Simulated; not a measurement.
# ZrO2 (cubic fluorite): molecular dynamics, part 3 of 4

Aim: for ZrO2 (cubic fluorite), 5 runs in a chain (molecular dynamics).

DFT PBE, scalar-relativistic, plane waves, PAW. Earlier steps stand in the parts before.

## Step 16: Positions and forces

Extended XYZ, with forces in eV/Å:

```xyz
24
Lattice="0.000 5.383 5.383 5.383 0.000 5.383 5.383 5.383 0.000" Properties=species:S:1:pos:R:3:forces:R:3 pbc="T T T" time_fs=150.0 T=2014 dE=4.9026
Zr    0.098   -1.339   -0.222   -5.221    1.533    2.295
Zr    2.486    1.521   -0.174    0.502    0.033   -0.572
Zr    2.799   -0.992    2.841   -1.960    3.667    2.650
Zr    5.054    2.431    2.555    0.080   -1.012    1.725
Zr   -0.101    1.820    2.309   -0.337   -3.042    3.355
Zr    2.226    4.642    2.406    1.402    0.861   -0.323
Zr    2.165    1.437    5.404    3.487   -0.979   -2.352
Zr    4.756    4.204    5.398    0.177    1.390   -1.663
O     1.645   -0.315    0.267    0.989    2.285    1.162
O     3.743    3.408    1.263    0.030   -2.235    1.090
O     3.592   -0.327    4.841    0.556   -1.358   -4.569
O     6.463    3.713    3.588   -0.302   -0.879    0.166
O     0.914    3.494    3.618    0.867   -1.929   -4.010
O     4.126    4.945    3.662   -0.875   -1.332    1.861
O     3.678    2.937    7.263    1.167    1.575   -2.036
O     6.445    5.455    6.152   -2.173   -2.537    0.684
O     3.787    2.307    4.140    0.486    1.327    1.048
O     6.876    6.260    3.431   -0.499    0.723   -1.004
O     6.132    2.739    6.037    0.785   -1.220    1.381
O     8.830    5.817    6.978    1.418    4.070   -0.530
O     3.769    5.896    6.737    0.288   -0.968    0.165
O     6.592    8.244    6.474   -1.358   -0.950   -0.165
O     6.497    6.381    8.838    1.053   -0.579   -0.035
O     9.629    7.344    9.693   -0.564    1.555   -0.324
24
Lattice="0.000 5.362 5.362 5.362 0.000 5.362 5.362 5.362 0.000" Properties=species:S:1:pos:R:3:forces:R:3 pbc="T T T" time_fs=300.0 T=1904 dE=2.5485
Zr   -0.143   -0.909   -0.273   -2.011   -1.924   -1.181
Zr    2.081    1.481   -0.227    3.132    2.929    3.115
Zr    2.269   -0.407    2.491    2.671   -1.394   -1.552
Zr    5.243    2.149    2.390   -1.038   -0.073   -1.345
Zr   -0.701    2.041    2.686   -0.169    1.812   -1.004
Zr    2.499    4.734    2.350   -0.515   -0.734   -1.121
Zr    2.457    2.020    4.865    0.696    0.219    2.711
Zr    5.290    4.460    5.102   -1.559   -0.436    2.354
O     0.866    0.272    0.817    1.323    2.929    1.488
O     4.330    3.894    1.649   -3.052    1.821   -0.917
O     3.716    0.159    3.986    0.764    0.215    1.174
O     6.292    3.834    3.511    0.187   -0.281    2.067
O     1.345    3.575    3.760   -0.972    1.347    1.587
O     3.508    5.466    4.134    1.824    0.857   -0.483
O     3.610    4.015    6.590    2.114   -1.230   -0.095
O     6.610    5.756    5.923   -1.416   -0.326   -0.067
O     4.142    2.686    3.979   -0.300    0.847    1.651
O     6.978    6.635    3.337   -4.219   -0.467   -1.212
O     6.411    3.191    6.525   -0.628   -0.708   -1.135
O     8.483    6.578    6.975    3.439    0.994    0.708
O     3.412    6.692    6.767    0.623   -0.217   -0.803
O     6.522    8.611    6.664    0.978   -1.898   -3.074
O     6.673    6.318    8.843   -2.195   -0.686   -1.625
O     9.167    8.506    9.514    0.320   -3.594   -1.242
24
Lattice="0.000 5.327 5.327 5.327 0.000 5.327 5.327 5.327 0.000" Properties=species:S:1:pos:R:3:forces:R:3 pbc="T T T" time_fs=450.0 T=2547 dE=3.0075
Zr   -0.373   -0.551   -0.138   -0.054   -4.225   -0.477
Zr    2.409    2.156   -0.834   -1.134    1.730    0.830
Zr    2.236    0.177    1.788    1.474   -3.909    2.322
Zr    4.966    2.116    2.303    1.069    0.424   -0.136
Zr   -0.043    2.415    2.371   -1.144   -1.524   -0.027
Zr    2.057    4.895    2.371    2.466   -1.315   -0.486
Zr    2.490    2.039    5.067   -0.611    1.549    1.038
Zr    5.046    4.612    4.719    2.023    0.210    0.166
O     0.596    0.768    0.888    1.896    0.711    1.557
O     3.666    4.092    1.205   -0.035    1.157    0.212
O     3.989    0.253    3.863   -1.724    2.221   -2.342
O     6.534    3.767    3.412   -0.948   -1.051    2.950
O     1.210    3.661    3.773   -1.484   -0.184   -0.024
O     3.487    5.543    3.948    0.085    1.668   -1.235
O     3.693    4.230    6.037   -2.187   -0.374    2.681
O     6.065    5.672    6.406   -0.779    1.766   -1.200
O     3.552    2.869    3.616    2.400    0.374    0.476
O     6.872    6.208    3.659   -2.214    1.237   -1.201
O     6.206    3.211    6.222    0.679    0.880   -0.493
O     8.891    6.953    6.737   -0.549   -0.571   -0.558
O     3.123    7.129    6.401    0.907   -2.379    0.957
O     6.309    8.471    6.665    0.206   -0.076   -4.157
O     6.494    6.324    8.841   -1.748    0.840   -0.563
O     9.311    8.284    9.179    1.407    0.838   -0.293
24
Lattice="0.000 5.324 5.324 5.324 0.000 5.324 5.324 5.324 0.000" Properties=species:S:1:pos:R:3:forces:R:3 pbc="T T T" time_fs=600.0 T=3398 dE=0.9784
Zr   -0.032   -0.235   -0.850    0.293   -0.319   -0.797
Zr    2.483    2.268   -0.293    0.860   -0.529   -3.336
Zr    2.520   -0.114    2.206   -0.115    2.461   -0.098
Zr    5.017    2.956    2.007    0.658   -2.157   -0.878
Zr   -0.278    2.668    1.938    3.865    1.895    2.058
Zr    2.612    5.454    1.935   -4.260   -2.362    0.945
Zr    2.558    2.243    4.783   -2.276    0.548   -1.018
Zr    4.824    4.990    4.546    3.302   -1.328    1.839
O     1.136    0.691    0.528    1.327   -0.347    0.760
O     3.902    4.489    0.979    0.749   -2.477   -1.964
O     3.599    0.830    3.836   -0.057   -1.344   -0.633
O     6.342    4.236    2.922   -0.969    1.774    1.868
O     0.892    4.345    2.616   -0.425    0.904    1.514
O     3.400    6.002    3.755    0.053    2.716    0.580
O     3.760    4.120    6.194    0.098   -0.107   -0.706
O     6.544    5.797    5.698    0.098    1.685   -0.832
O     3.645    3.721    3.328   -0.045   -1.236    2.023
O     6.766    7.169    3.144   -1.666   -1.014   -0.378
O     6.334    3.165    5.521   -4.146    2.818    1.852
O     9.188    6.729    6.339   -1.155    2.918   -0.691
O     3.432    6.972    6.577    1.843   -0.749    0.643
O     6.157    8.810    5.718    1.545   -1.405   -1.302
O     5.997    7.094    8.612    1.184   -1.661    0.158
O     9.321    8.769    9.101   -0.763   -0.682   -1.610
```

## Step 17: Molecular dynamics

It takes the final geometry of step 12.

The input, input.yaml:

```yaml
crystal:
  lattice:
    - [0.0, 5.324138249, 5.324138249]
    - [5.324138249, 0.0, 5.324138249]
    - [5.324138249, 5.324138249, 0.0]
  atoms:
    - { symbol: Zr, position: [-0.098845197, -0.0608163249, 0.0547592181] }
    - { symbol: Zr, position: [-0.0477034796, -0.0073632233, 0.4737337162] }
    - { symbol: Zr, position: [-0.0401072972, 0.4545374469, 0.0186855822] }
    - { symbol: Zr, position: [-0.005021336, 0.3820601295, 0.560210326] }
    - { symbol: Zr, position: [0.4586431392, -0.094666214, 0.0423967932] }
    - { symbol: Zr, position: [0.4486122051, -0.0851154674, 0.5756875974] }
    - { symbol: Zr, position: [0.4195346838, 0.478816595, 0.0016813775] }
    - { symbol: Zr, position: [0.4425352287, 0.4113196807, 0.4947164379] }
    - { symbol: O, position: [0.0078641105, 0.0913082636, 0.1219839882] }
    - { symbol: O, position: [0.1470930473, 0.0367701099, 0.6961138078] }
    - { symbol: O, position: [0.100254471, 0.6203011634, 0.0556432011] }
    - { symbol: O, position: [0.0766935622, 0.4722011767, 0.7189839947] }
    - { symbol: O, position: [0.5699529824, -0.0785553344, 0.2460580085] }
    - { symbol: O, position: [0.5969489622, 0.1083536168, 0.5302811894] }
    - { symbol: O, position: [0.6155554937, 0.5479163134, 0.1582603185] }
    - { symbol: O, position: [0.4650252156, 0.6052465773, 0.6237924026] }
    - { symbol: O, position: [0.3196872724, 0.3054783918, 0.3791616029] }
    - { symbol: O, position: [0.3331712397, 0.2574320817, 1.0133105807] }
    - { symbol: O, position: [0.2208748202, 0.8161777133, 0.3735112187] }
    - { symbol: O, position: [0.3642503873, 0.8262730628, 0.8995393648] }
    - { symbol: O, position: [0.950197946, 0.2851814039, 0.3593846247] }
    - { symbol: O, position: [0.7861046241, 0.2879327856, 0.8685598454] }
    - { symbol: O, position: [0.9117840202, 0.7056967652, 0.4206165694] }
    - { symbol: O, position: [0.8028623194, 0.9064711841, 0.8441855251] }
scf:
  occupations: { method: gaussian, width: 0.05 }
output:
  forces: true
  stress: true
hamiltonian:
  xc: pbe
basis:
  ecutwfc: 440
kpoints:
  mp_grid: { grid: [2, 2, 2] }
md:
  timestep: 2.0
  n_steps: 300
  ensemble: npt_langevin
  temperature: 2600
  pressure: 0.0
  fix_cell: [shape]
  initial_velocities: maxwell_boltzmann
  seed: 4
```

The run is started by

```sh
> dft run input.yaml --threads 8 --pin off --max-ram 10240MiB --backend cpu --events-out ev --progress --plain --runs-dir out
```

What it wrote, shortened:

```text
Warning: md: disabling space-group detection — thermal motion breaks the input geometry's symmetry, so no spatial operation reduces the k-mesh or symmetrises the density; time reversal is kept, so that k and −k are solved as one point where they differ and the mesh holds both, and exact [...]
Warning: RAYON_NUM_THREADS=8 ignored (pool sized by the plan → 8); use --threads N
[...]
Pseudopotentials: kind: paw
Pseudopotential: Zr, paw, valence charge 12, recommended cutoff 420 eV (normal), Zr.paw
Pseudopotential: O, paw, valence charge 6, recommended cutoff 420 eV (normal), O.paw
[...]
md step    47: t =    94.00 fs  T =  1923.1 K  F+E_penalty+E_count = -42582.01565161 eV  E_kin = 5.966018 eV  conserved = -42577.47632553 eV  P_inst = 1.3077 GPa  V = 306.2602 Å³  selection 1  (7 SCF iters)
[...]
md step    61: t =   122.00 fs  T =  2390.9 K  F+E_penalty+E_count = -42584.20314378 eV  E_kin = 7.417151 eV  conserved = -42577.48952063 eV  P_inst = -5.7530 GPa  V = 310.2877 Å³  selection 1  (7 SCF iters)
md step    63: t =   126.00 fs  T =  2302.4 K  F+E_penalty+E_count = -42583.90245343 eV  E_kin = 7.142676 eV  conserved = -42577.48641109 eV  P_inst = -5.5853 GPa  V = 310.6341 Å³  selection 1  (7 SCF iters)
```

## Step 18: The output, continued

Output, continued, shortened:

```text
md step    65: t =   130.00 fs  T =  2210.8 K  F+E_penalty+E_count = -42583.57559251 eV  E_kin = 6.858393 eV  conserved = -42577.48358751 eV  P_inst = -5.3493 GPa  V = 311.0191 Å³  selection 1  (7 SCF iters)
[...]
md step    99: t =   198.00 fs  T =  1927.0 K  F+E_penalty+E_count = -42582.50196799 eV  E_kin = 5.978059 eV  conserved = -42577.49248232 eV  P_inst = -2.7439 GPa  V = 303.1969 Å³  selection 1  (8 SCF iters)
[...]
md step   199: t =   398.00 fs  T =  2253.1 K  F+E_penalty+E_count = -42582.47671536 eV  E_kin = 6.989565 eV  conserved = -42577.49937935 eV  P_inst = 1.3649 GPa  V = 301.0851 Å³  selection 1  (8 SCF iters)
md step   201: t =   402.00 fs  T =  2583.6 K  F+E_penalty+E_count = -42583.06560705 eV  E_kin = 8.014918 eV  conserved = -42577.51360039 eV  P_inst = 2.3395 GPa  V = 300.9617 Å³  selection 1  (8 SCF iters)
```

## Step 19: The log goes on

The log, continued, shortened:

```text
md step   203: t =   406.00 fs  T =  2506.3 K  F+E_penalty+E_count = -42582.90327726 eV  E_kin = 7.775207 eV  conserved = -42577.50572969 eV  P_inst = 3.9903 GPa  V = 300.9812 Å³  selection 1  (8 SCF iters)
[...]
md step   227: t =   454.00 fs  T =  2684.9 K  F+E_penalty+E_count = -42585.06772178 eV  E_kin = 8.329160 eV  conserved = -42577.49582229 eV  P_inst = -3.8149 GPa  V = 305.4563 Å³  selection 1  (7 SCF iters)
[...]
  final state: T = 2260.8 K   F+E_penalty+E_count = -42582.63351396 eV   E_kin = 7.013614 eV
  conserved energy: peak-to-peak 5.356e-2 eV (2.232e-3 eV/atom) over 600.0 fs
  cell: V = 304.2525 Å³ at the end; means of 301 rows, the approach among them: V = 304.1949 Å³, P_inst = -1.1068 GPa
  mean static stress (GPa): xx -6.6469  yy 0.7151  zz -5.0466  yz -0.9798  xz 0.3657  xy -0.1852
  the result is of one more SCF, on plane waves selected at the last cell: its energy does not rank with the rows'
```

It took 22 min on 8 threads of Arm Neoverse N1, shared host; peak memory 2 GiB.

## Step 20: Frames and traces

The trajectory, every 22 steps (energies from step 0); msd is the mean square displacement from the start, the centre of mass held:

```csv
time (fs),T (K),potential energy change (meV/atom),conserved energy change (meV/atom),volume (Å³/atom),pressure (GPa),msd O (Å²),msd Zr (Å²)
0.0,2492,0.0,0.00,12.58,3.8,0.000,0.000
44.0,2250,-12.8,0.55,12.66,-0.3,0.237,0.040
88.0,2225,58.9,0.13,12.73,1.9,0.379,0.136
132.0,2121,20.9,0.24,12.97,-5.3,0.315,0.207
176.0,2047,45.8,0.01,12.94,-5.9,0.557,0.233
220.0,2917,-62.1,-0.88,12.30,1.8,0.552,0.313
264.0,2826,28.3,-0.82,12.09,5.9,0.531,0.348
308.0,2548,37.0,0.09,12.35,-0.1,0.751,0.209
352.0,2174,89.8,0.16,12.64,-0.9,0.870,0.178
396.0,2278,74.5,-0.18,12.55,1.4,0.804,0.313
440.0,2918,-53.1,-0.44,12.66,-3.0,0.691,0.313
484.0,1678,149.6,0.36,12.85,2.3,0.806,0.306
528.0,2423,31.5,-0.32,13.13,-1.4,0.706,0.225
572.0,2310,37.3,0.34,12.94,-5.3,0.615,0.204
600.0,2261,54.5,0.41,12.68,-0.5,0.688,0.178
```

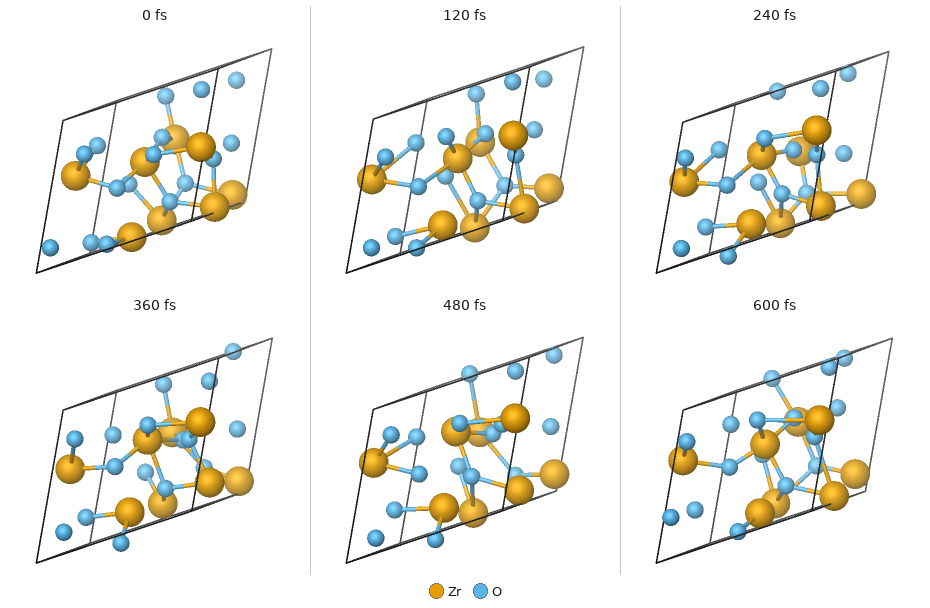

Six frames of the run, seen slightly off an axis. Each atom of the cell is drawn once. Atoms are followed across the cell's faces. Sticks are the contacts of the first frame, kept unless stretched by 40 %.

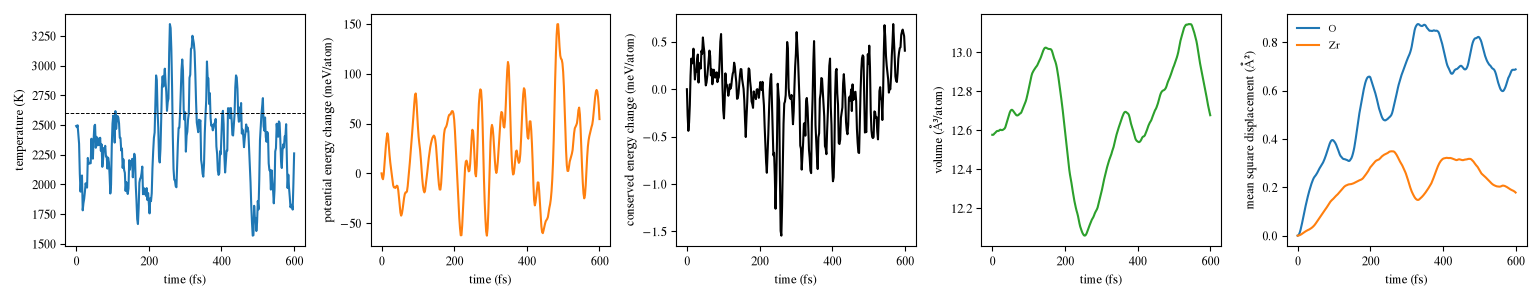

Traces against time; each panel has its own scale. The dashed line is the set temperature.

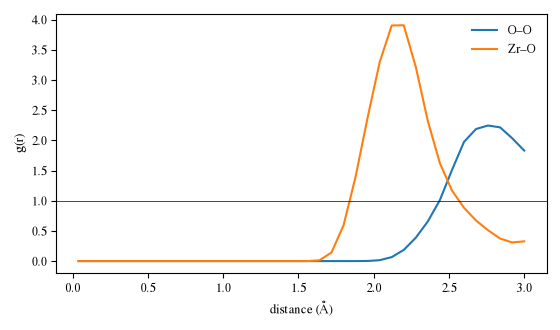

Pair distribution functions over the second half of the run, in bins of 0.08 Å, lightly smoothed, out to 3.1 Å.

First peaks of g(r) (not always the tallest), and, where a minimum follows, the mean number of second-named atoms round a first-named one up to the next minimum:

```csv
pair,peak (Å),height,minimum (Å),neighbours
Zr–O,2.20,3.9,-,-
```

## Step 21: Frames from the trajectory

Extended XYZ, with forces in eV/Å:

```xyz
24
Lattice="0.000 5.386 5.386 5.386 0.000 5.386 5.386 5.386 0.000" Properties=species:S:1:pos:R:3:forces:R:3 pbc="T T T" time_fs=150.0 T=2197 dE=0.6591
Zr   -0.185    0.261   -0.698   -1.615   -1.798   -3.077
Zr    2.310    2.659   -0.712    0.635    0.677   -1.599
Zr    2.424   -0.026    2.073    2.327   -0.052   -0.417
Zr    5.113    2.562    1.468   -0.145   -0.512    2.506
Zr   -0.310    2.328    2.094    0.495    3.639    0.748
Zr    2.616    5.161    1.842   -3.023   -0.384   -2.412
Zr    2.553    2.855    4.421   -0.254   -0.327    2.350
Zr    5.045    5.117    4.515    1.295   -0.060    1.466
O     0.911    0.914    0.798   -0.383    1.360    1.313
O     3.754    4.323    0.151   -0.009   -0.418    1.470
O     4.223    1.202    3.134   -2.998   -1.053    0.222
O     6.467    4.336    3.062   -1.913    0.427    1.425
O     0.745    4.225    2.798    1.016   -0.202    0.957
O     3.700    6.194    3.154    2.603    1.852    0.631
O     3.584    4.450    5.781    0.517   -0.128   -1.410
O     5.878    6.406    5.796   -0.024   -0.643   -0.306
O     3.521    3.743    2.866    1.366   -0.234    0.963
O     6.874    7.110    3.322   -2.769   -1.968   -2.049
O     6.418    3.710    5.698   -1.276   -0.024    0.106
O     8.764    6.760    5.740    1.435    1.354    1.084
O     3.369    7.296    6.274   -1.620   -1.280   -1.803
O     6.470    9.046    5.935    1.114    0.459   -2.201
O     6.376    6.923    8.882    2.913    0.757    0.408
O     8.931    8.989    8.382    0.311   -1.444   -0.374
24
Lattice="0.000 5.282 5.282 5.282 0.000 5.282 5.282 5.282 0.000" Properties=species:S:1:pos:R:3:forces:R:3 pbc="T T T" time_fs=300.0 T=2607 dE=0.7563
Zr   -0.545    0.265   -0.911    0.098    0.828   -1.441
Zr    2.393    3.008   -0.966   -2.090    0.157    0.602
Zr    2.245   -0.117    1.301    0.991    3.284    3.836
Zr    4.663    2.672    1.450   -0.351   -0.312    2.224
Zr   -0.414    2.702    1.953    1.710    0.535   -0.902
Zr    1.961    5.616    1.865   -1.630   -1.449   -2.575
Zr    2.452    2.787    4.403   -1.306   -0.966   -2.866
Zr    4.741    5.446    4.094    2.295    0.122    0.634
O     0.305    0.895    1.008    0.398    0.539   -1.307
O     3.729    4.154    0.151   -0.011   -1.236    2.250
O     2.970    1.349    2.635    1.738    1.474    2.583
O     6.615    4.851    3.071   -4.326   -1.381    3.201
O     1.136    4.611    3.257   -1.764    0.018    4.268
O     3.164    6.700    3.040    1.656    0.449    0.624
O     3.958    4.163    5.827   -1.563   -0.368   -2.220
O     5.686    6.321    6.015    1.227   -0.975    0.245
O     3.614    3.867    3.017    0.822    1.675    0.659
O     5.749    7.239    3.697   -0.598    1.013   -0.778
O     6.360    3.747    6.440    1.223   -1.334   -2.463
O     8.532    6.572    5.432   -0.588    1.742    0.696
O     3.350    6.895    5.693   -1.907   -0.537   -3.798
O     6.488    8.899    6.010   -0.459   -1.908   -1.670
O     5.660    7.289    8.580    1.151   -0.404    0.672
O     8.713    9.397    8.425    3.284   -0.965   -2.474
24
Lattice="0.000 5.343 5.343 5.343 0.000 5.343 5.343 5.343 0.000" Properties=species:S:1:pos:R:3:forces:R:3 pbc="T T T" time_fs=450.0 T=2647 dE=-1.2155
Zr   -0.683    0.639   -1.072    0.077   -1.606   -0.626
Zr    2.028    3.251   -1.006    1.718   -0.186   -0.737
Zr    2.201    0.213    1.477   -1.204   -2.458   -1.082
Zr    5.017    2.792    1.446   -1.227    0.365    0.580
Zr   -0.556    2.790    1.559   -1.578    1.570   -0.289
Zr    2.396    5.421    1.637   -0.004    0.153    0.644
Zr    2.231    3.312    4.160    0.830    0.096    0.311
Zr    4.931    5.979    4.177   -2.713   -2.632    0.152
O     0.326    1.034    0.811    0.672   -0.356   -1.752
O     3.685    4.266    0.215   -0.136    2.712    0.759
O     2.988    1.505    2.515    2.955    3.125    3.813
O     6.135    4.755    3.046    1.500   -0.416    1.116
O     1.073    5.068    3.447    1.138   -1.819   -0.380
O     3.530    6.891    2.544   -2.087   -1.555    0.783
O     3.400    4.515    5.592    1.631    0.635   -1.257
O     6.002    6.315    5.935   -0.411    1.080    0.409
O     3.702    4.258    3.042   -1.468   -0.441   -1.189
O     5.795    7.350    3.215    2.272    3.425    0.624
O     6.434    3.851    6.092    0.487   -0.680   -0.803
O     8.889    7.372    5.318   -0.667   -1.010   -0.898
O     3.258    7.279    5.380    0.641   -1.071   -0.858
O     6.658    8.860    6.020   -1.875    0.010   -0.244
O     5.811    7.446    8.698   -0.183    1.113   -0.418
O     8.913    9.588    8.173   -0.366   -0.054    1.341
24
Lattice="0.000 5.338 5.338 5.338 0.000 5.338 5.338 5.338 0.000" Properties=species:S:1:pos:R:3:forces:R:3 pbc="T T T" time_fs=600.0 T=2261 dE=1.3072
Zr   -0.491    0.439   -1.391   -0.319    0.024    0.983
Zr    2.364    3.014   -0.977   -0.715   -0.190   -1.268
Zr    2.263   -0.007    1.968    2.882    1.946   -6.269
Zr    4.832    3.017    1.155   -1.713   -2.587    1.372
Zr   -0.075    2.774    1.567   -0.857    1.351    0.361
Zr    2.111    6.022    1.505   -0.615   -0.990   -0.886
Zr    2.304    3.110    4.550   -0.518   -0.144   -1.479
Zr    4.733    5.367    4.255    0.291    2.123    0.644
O     0.859    1.699   -0.271   -1.788   -0.801    1.124
O     3.570    4.370   -0.106    2.292    1.076    0.347
O     3.547    1.533    2.371    1.157   -2.099    3.252
O     6.635    4.892    3.370   -2.776   -0.569    3.159
O     0.993    4.848    2.949    0.118    1.117   -0.201
O     3.879    6.598    2.593    0.391   -0.952   -0.219
O     3.452    4.418    5.627    0.606    0.158   -2.025
O     5.853    6.701    5.485    2.671    0.729    1.390
O     4.335    3.809    3.111   -1.526   -0.240   -0.343
O     6.239    7.713    3.208    0.099   -0.490   -2.378
O     6.556    4.212    5.673   -1.947   -1.332    1.939
O     8.760    6.958    5.205   -0.124    0.418    0.954
O     3.566    7.090    5.446   -1.303    0.712   -2.470
O     6.108    9.525    5.643    2.388    1.436   -0.535
O     6.757    7.661    7.707   -0.920   -0.303    0.211
O     8.820    9.241    7.847    2.225   -0.393    2.338
```

(Continued in part 4 of 4.)
